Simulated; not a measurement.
## AlN: a changed input and its effect

System: AlN (R3m, 2 atoms in the cell).
Method of the first run: DFT, r2SCAN, plane waves, PAW, no spin polarisation.

The structure was built on a prototype by a generator. The geometry comes from this level: r2SCAN (a point of a series of strains). Text and figures count atoms from 1; the logs count them from 0 in places.

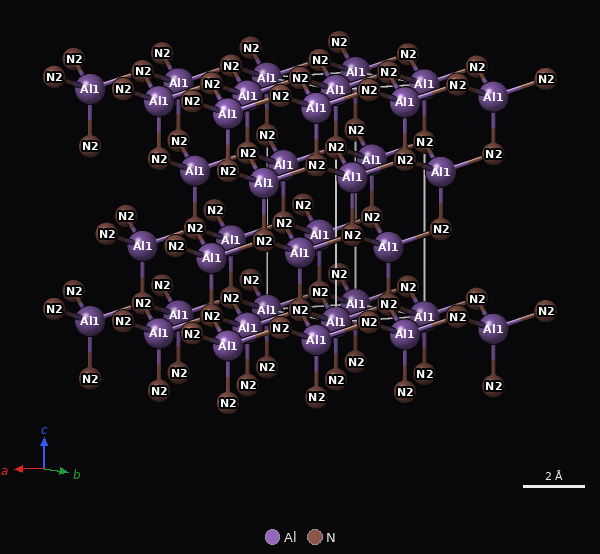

**Figure 1.** The structure (ball-and-stick view of the cell 3 times as large as that of the calculation, set on its symmetry axes, repeated 3 × 2 × 1, seen at an oblique angle; bonded neighbours outside the cell are drawn too; atoms are numbered from 1 in the order of the input). Near neighbours in the crystal (not all of them lie inside the picture): Al has 4 N at 1.91 to 1.95 Å; N has 4 Al at 1.91 to 1.95 Å.

**Input, the first run**
```yaml
crystal:
  lattice:
    - [0.058263371, 2.2431397838, 2.2431397838]
    - [2.2431397838, 0.058263371, 2.2431397838]
    - [2.2431397838, 2.2431397838, 0.058263371]
  atoms:
    - { symbol: Al, position: [0.0012904072, 0.0012904072, 0.0012904072] }
    - { symbol: "N", position: [0.2487095928, 0.2487095928, 0.2487095928] }
kpoints:
  mp_grid: { grid: [10, 10, 10] }
  band_path:
    path:
      - [0.0, 0.0, 0.0]
      - [-0.5, -0.5, 0.0]
      - [-0.375, -0.375, 0.25]
      - [-0.375, 0.0, 0.375]
      - [0.0, 0.0, 0.5]
      - [-0.5, -0.25, 0.25]
    npoints: 1
hamiltonian:
  xc: r2scan
scf:
  occupations: { method: fixed }
  n_extra_bands: 4
output:
  forces: true
  stress: true
  eigenvalues: true
```

Command:
```bash
dft run input.yaml --threads 2 --pin off --max-ram 2211MiB --backend cpu --events-out ev --progress --plain --runs-dir out
```

Hardware: 2 threads of an x86-64 CPU, shared host.

**Output, shortened to warnings, some set-up lines, iterations and results (the first run)**
```
Basis set: ecut = 500 eV, 549 PW (Γ), exchange–correlation on 96×96×96 points (64 copies of the dense FFT grid, shifted against one another)
Symmetry: 6 space group operations
k-points: 116 of 1000 (time reversal used)
Initial density: superposition of atomic densities (neutral atoms: chi_scale 0, normalization atom), corrected by the library's trained network
[...]
SCF iter   1: F=—  HF=-928.324323 eV  |F-HF|=—  |Δ(HF+E_count)|=         —  Δρ=6.93e-3  dr2=1.15e-2  dr2_τ=1.40e-1  ethr=1.77e-3  ⟨swp⟩=4.9  Hψ=6236  notcnv=0  defer=27
SCF iter   2: F=—  HF=-928.390571 eV  |F-HF|=—  |Δ(HF+E_count)|=   6.62e-2  Δρ=4.59e-3  dr2=1.99e-3  dr2_τ=2.24e-4  ethr=1.44e-4  ⟨swp⟩=2.3  Hψ=2587  notcnv=0  defer=232
SCF iter   3: F=—  HF=-928.390354 eV  |F-HF|=—  |Δ(HF+E_count)|=   2.17e-4  Δρ=1.13e-3  dr2=1.98e-4  dr2_τ=4.17e-5  ethr=2.48e-5  ⟨swp⟩=2.0  Hψ=1160  notcnv=0  defer=232
SCF iter   4: F=—  HF=-928.390321 eV  |F-HF|=—  |Δ(HF+E_count)|=   3.29e-5  Δρ=2.49e-4  dr2=1.53e-5  dr2_τ=8.16e-7  ethr=2.48e-6  ⟨swp⟩=2.9  Hψ=1590  notcnv=0  defer=232
SCF iter   5: F=—  HF=-928.390317 eV  |F-HF|=—  |Δ(HF+E_count)|=   3.41e-6  Δρ=3.67e-5  dr2=3.08e-7  dr2_τ=3.68e-8  ethr=1.92e-7  ⟨swp⟩=2.6  Hψ=1329  notcnv=0
SCF iter   6: F=-928.390317 eV  HF=-928.390317 eV  |F-HF|=1.28e-8  |Δ(HF+E_count)|=   7.88e-8  Δρ=1.27e-5  dr2=4.01e-8  dr2_τ=8.32e-10  ethr=1.25e-9  ⟨swp⟩=5.7  Hψ=4911  …
SCF 1 converged in 6 iterations: F = -928.390317 eV  dr2 = 4.01e-8
NSCF: frozen V_eff on 6 k-points
SCF converged after 6 iterations
Free energy (F): -928.390317 eV
Harris-Foulkes:  -928.390317 eV  (|F-HF|=1.28e-8)
Internal energy: -928.390317 eV  (E = F + TS)
E sigma→0 (E₀):  -928.390317 eV
Fermi energy:    6.403027 eV
--- Per-component energies (eV) ---
  E_band       = 8.833313
  E_kinetic    = 158.707428
  E_local      = -227.130307  (includes V_loc(G=0)·N_el)
  E_nonlocal   = 53.940049
  E_hartree    = 79.279957
  E_xc         = -98.289684
  E_vxc        = -118.408805  (∫ρ·V_xc dr)
  E_paw        = -602.189871  (= ΣΔE_a)
  E_vpaw       = -23.215142  (= ΣTr[D̂ρ^β])
  E_aug_tail   = 0.000017  (compensation charges beyond the density's cutoff)
  E_vtau       = 6.383262  (kinetic-family band-sum trace: ∫τ·v_τ [+ j·A + Jᵃ·Aᵃ] dr)
  E_ewald      = -292.618234
  E_core_change = -0.089673  (= ΣΔE_core)
  E_smearing   = -0.000000  (= −TS)
  E_closure    = 0.000000  (closes the sum)
  Σ components = -928.390317   (vs F -928.390317, Δ=0.00e0)
--- Forces (eV/Å), atoms counted from 1 ---
  atom   1  Al    -0.00343109    -0.00343109    -0.00343109
  atom   2  N      0.00341664     0.00341664     0.00341664
  max |Σ_I F_I| component: 1.45e-5 eV/Å
--- Stress (GPa, compression-positive) ---
       -7.531578      -4.989291      -4.989291
       -4.989291      -7.531578      -4.989291
       -4.989291      -4.989291      -7.531578
  P = ⅓ Tr σ = -7.5316 GPa (-75.316 kbar)
```

The input of the second run differs as follows (lines with − go, lines with + come):
```diff
-  xc: r2scan
+  xc: pbe
-  occupations: { method: fixed }
+  occupations: { method: fermi_dirac, width: 0.02 }
```

Predict how the results change.

The total energies belong to different methods, so their difference says nothing on which is more stable or more accurate. The gap on the mesh goes from 3.78 to 3.18 eV. The pressure goes from −7.53 to −2.94 GPa. The largest force goes from 0.006 to 0.029 eV/Å. The functional changes from r2SCAN to PBE. The number of SCF iterations is the same. The default cutoff goes from 500 to 420 eV with the change. The plane waves at Γ go from 549 to 423.

**Output, shortened to warnings, some set-up lines, iterations and results (the second run)**
```
Basis set: ecut = 420 eV, 423 PW (Γ), exchange–correlation on 48×48×48 points (8 copies of the dense FFT grid, shifted against one another)
Symmetry: 6 space group operations
k-points: 116 of 1000 (time reversal used)
Initial density: superposition of atomic densities (neutral atoms: chi_scale 0, normalization atom), corrected by the library's trained network
[...]
SCF iter   1: F=—  HF=-924.182760 eV  |F-HF|=—  |Δ(HF+E_count)|=         —  Δρ=8.31e-4  dr2=6.93e-5  ethr=1.77e-3  ⟨swp⟩=4.9  Hψ=6865  notcnv=0
SCF iter   2: F=—  HF=-924.182907 eV  |F-HF|=—  |Δ(HF+E_count)|=   1.48e-4  Δρ=3.81e-4  dr2=1.36e-5  ethr=8.66e-7  ⟨swp⟩=2.2  Hψ=2296  notcnv=0
SCF iter   3: F=—  HF=-924.182943 eV  |F-HF|=—  |Δ(HF+E_count)|=   3.54e-5  Δρ=1.99e-4  dr2=6.54e-6  ethr=1.70e-7  ⟨swp⟩=2.0  Hψ=1361  notcnv=0
SCF iter   4: F=-924.182943 eV  HF=-924.182942 eV  |F-HF|=2.53e-7  |Δ(HF+E_count)|=   2.82e-7  Δρ=3.04e-5  dr2=6.46e-8  ethr=8.17e-8  ⟨swp⟩=2.5  Hψ=1332  notcnv=0
SCF iter   5: F=-924.182943 eV  HF=-924.182943 eV  |F-HF|=6.56e-9  |Δ(HF+E_count)|=   2.58e-7  Δρ=5.96e-6  dr2=3.50e-9  ethr=8.08e-10  ⟨swp⟩=2.6  Hψ=1414  notcnv=0
SCF iter   6: F=-924.182943 eV  HF=-924.182943 eV  |F-HF|=5.76e-11  |Δ(HF+E_count)|=   7.26e-9  Δρ=7.02e-7  dr2=3.85e-11  ethr=4.37e-11  ⟨swp⟩=1.4  Hψ=2821  notcnv=0
SCF 1 converged in 6 iterations: F = -924.182943 eV  dr2 = 3.85e-11
NSCF: frozen V_eff on 6 k-points
SCF converged after 6 iterations
Free energy (F): -924.182943 eV
Harris-Foulkes:  -924.182943 eV  (|F-HF|=5.76e-11)
Internal energy: -924.182943 eV  (E = F + TS)
E sigma→0 (E₀):  -924.182943 eV
Fermi energy:    8.253412 eV
--- Per-component energies (eV) ---
  E_band       = 12.682316
  E_kinetic    = 157.739458
  E_local      = -226.528698  (includes V_loc(G=0)·N_el)
  E_nonlocal   = 55.167387
  E_hartree    = 78.312797
  E_xc         = -101.332784
  E_vxc        = -107.306652  (∫ρ·V_xc dr)
  E_paw        = -594.922966  (= ΣΔE_a)
  E_vpaw       = -23.014898  (= ΣTr[D̂ρ^β])
  E_aug_tail   = 0.000098  (compensation charges beyond the density's cutoff)
  E_ewald      = -292.618234
  E_smearing   = -0.000000  (= −TS)
  E_closure    = 0.000000  (closes the sum)
  Σ components = -924.182943   (vs F -924.182943, Δ=0.00e0)
--- Forces (eV/Å), atoms counted from 1 ---
  atom   1  Al     0.01660034     0.01660034     0.01660034
  atom   2  N     -0.01660028    -0.01660028    -0.01660028
  max |Σ_I F_I| component: 6.77e-8 eV/Å
--- Stress (GPa, compression-positive) ---
       -2.940500      -4.744514      -4.744514
       -4.744514      -2.940500      -4.744514
       -4.744514      -4.744514      -2.940500
  P = ⅓ Tr σ = -2.9405 GPa (-29.405 kbar)
```

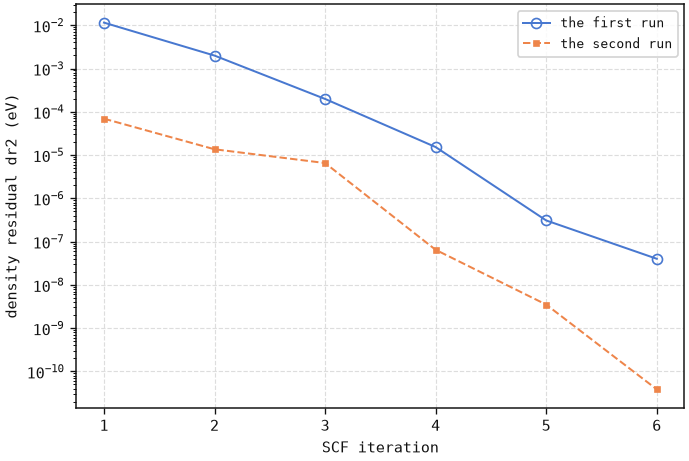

**Figure 2.** Convergence of the two runs: density residual dr2 against the SCF iteration. The first run takes 6 iterations in all, and the second run takes 6.

**The two runs side by side**

```csv
quantity,the first run,the second run
outcome,converged,converged
free energy per atom (eV),−464.1952,−462.0915
gap on the mesh (eV),3.78,3.18
pressure (GPa),−7.53,−2.94
largest force (eV/Å),0.006,0.029
SCF iterations,6,6
irreducible k-points,116,116
plane waves at Γ,549,423
wall time (shared host),3 s,1.6 s
```

For the first run: The cell is under a tension of 7.5 GPa at this level, so it is not at its volume of zero pressure.
